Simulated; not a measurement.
System: WO$_{3}$.

The calculation's input:

```
crystal:
  lattice:
    - [5.3413135992, 0.0, 0.0]
    - [0.0, 5.23658196, 0.0]
    - [0.0, 0.0, 7.89915727]
  atoms:
    - { symbol: W, position: [0.0, 0.5, 0.2160889192] }
    - { symbol: W, position: [0.0, 0.5, 0.7160889192] }
    - { symbol: W, position: [0.5, 0.0, 0.2839110808] }
    - { symbol: W, position: [0.5, 0.0, 0.7839110808] }
    - { symbol: O, position: [0.2982453576, 0.2982453576, 0.75] }
    - { symbol: O, position: [0.7982453576, 0.7982453576, 0.25] }
    - { symbol: O, position: [0.2982453576, 0.7017546424, 0.25] }
    - { symbol: O, position: [0.2017546424, 0.2017546424, 0.25] }
    - { symbol: O, position: [0.7982453576, 0.2017546424, 0.75] }
    - { symbol: O, position: [0.7017546424, 0.7017546424, 0.75] }
    - { symbol: O, position: [0.2017546424, 0.7982453576, 0.75] }
    - { symbol: O, position: [0.7017546424, 0.2982453576, 0.25] }
    - { symbol: O, position: [0.0, 0.5, 0.9937815346] }
    - { symbol: O, position: [0.5, 0.0, 0.5062184654] }
    - { symbol: O, position: [0.0, 0.5, 0.4937815346] }
    - { symbol: O, position: [0.5, 0.0, 0.0062184654] }
kpoints:
  mp_grid: { grid: [4, 4, 3] }
scf:
  occupations: { method: fermi_dirac, width: 0.02 }
hamiltonian:
  xc: pbe
  pseudopotentials: { kind: paw, frozen_core: stored }
output:
  forces: true
  stress: true
  populations: true
  efg: { quadrupole_moments_barn: { O: -0.02558 } }
  write_density: true
  write_potential: true
  elf: true
  volumetric_format: npy
```

Launched as:

```sh
dft run input.yaml --threads 1 --pin off --max-ram 3072MiB --backend cpu --events-out ev --progress --plain --runs-dir out
```

Below, planes, directions and counts refer to the conventional cell (a = 5.24 Å, b = 5.34 Å, c = 7.90 Å, α = 90.00°, β = 90.00°, γ = 90.00°).

Space group Pccn; a cell that goes back to a database of computed crystals (as listed there, or changed since), not necessarily the ambient phase.

Theory: DFT, PBE, plane-wave PAW, default files, scalar-relativistic, frozen cores.

### Predict the valence pseudo-density and electron localisation function between the atoms.

W–O (1.76 Å): ρ is about 1.7 e/Å³ halfway; the ELF peaks at about 0.75 in the valence shell of O, 0.5 Å from its nucleus, and drops to about 0.30 between the two atoms.

### Does the calculation give a band gap?

It is gapped, with a Kohn–Sham gap of 1.1 eV at the computed k-points, an upper bound to the gap of this method.

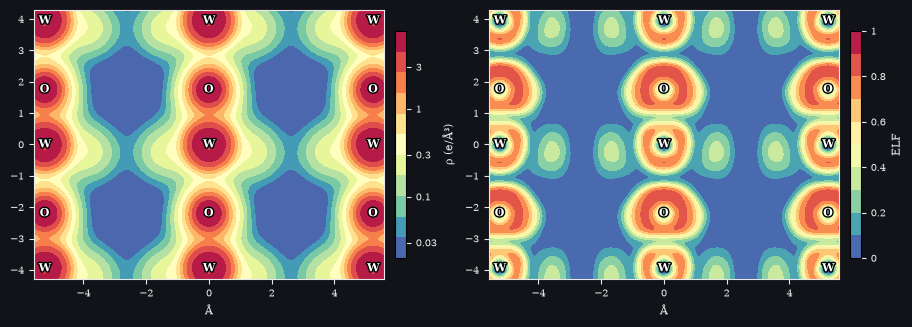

Computed valence pseudo-density and electron localisation function on the (010) plane of the conventional cell, in this order. 

The run behind this (16 atoms in its input) took 14 s (wall time) on one thread of AMD EPYC 9R14 (Zen 4), with a peak memory of 0.61 GiB. The host was shared, so the time is rough. The program was a development build.
